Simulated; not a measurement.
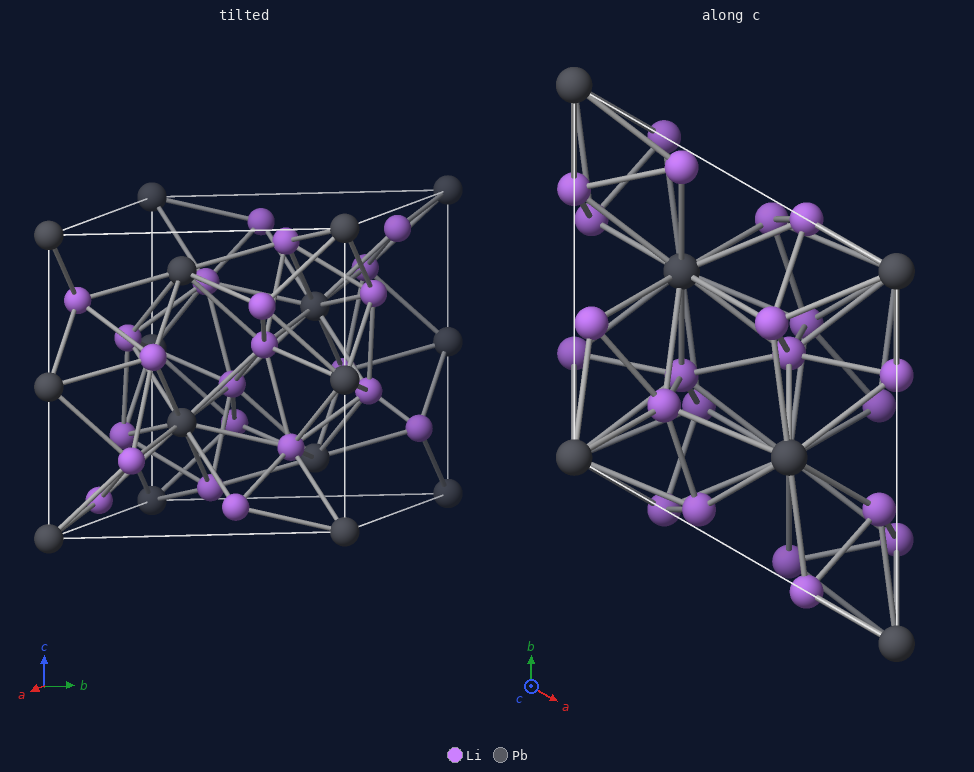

Ball-and-stick drawing of the structure, looking slightly off an axis and along the c axis. The frame is the conventional unit cell; atoms at its boundary are shown with their periodic copies.

Li3Pb, space group R-3c (No. 167), a = 8.029 Å, b = 8.029 Å, c = 8.187 Å, α = 90.00°, β = 90.00°, γ = 120.00°. The cell started as a random cell made by a generator, so it need not be a real form of the compound. Earlier steps of the study may have refined or changed the cell and positions. It was run through an electronic-structure code as a DFT input.

This one geometry was computed with an electronic-structure code (DFT, plane waves, PAW) at three levels of theory: PBE, r2SCAN and PBE with spin-orbit coupling.

How does the band gap change with the level of theory?

Answer. All levels give a metal.

Collect the results in a table.

Answer.
| level | cutoff (eV) | k-mesh of the run's cell | gap (eV) | pressure (GPa) |
| --- | --- | --- | --- | --- |
| PBE | 420 | 6×6×6 | metal | 0.0 |
| r2SCAN | 500 | 6×6×6 | metal | -0.4 |
| PBE with spin-orbit coupling | 420 | 6×6×6 | metal | -0.2 |

Gaps are taken on the k-mesh or band path of each run.

Wall times with 8 atoms in the input: PBE single point, 1.8 min; r2SCAN single point, 2.6 min; PBE single point with spin-orbit coupling, 3 min. They ran on one thread of Arm Neoverse V1. This isn't a like-for-like benchmark. The hosts were shared with other jobs. The program was a development build.
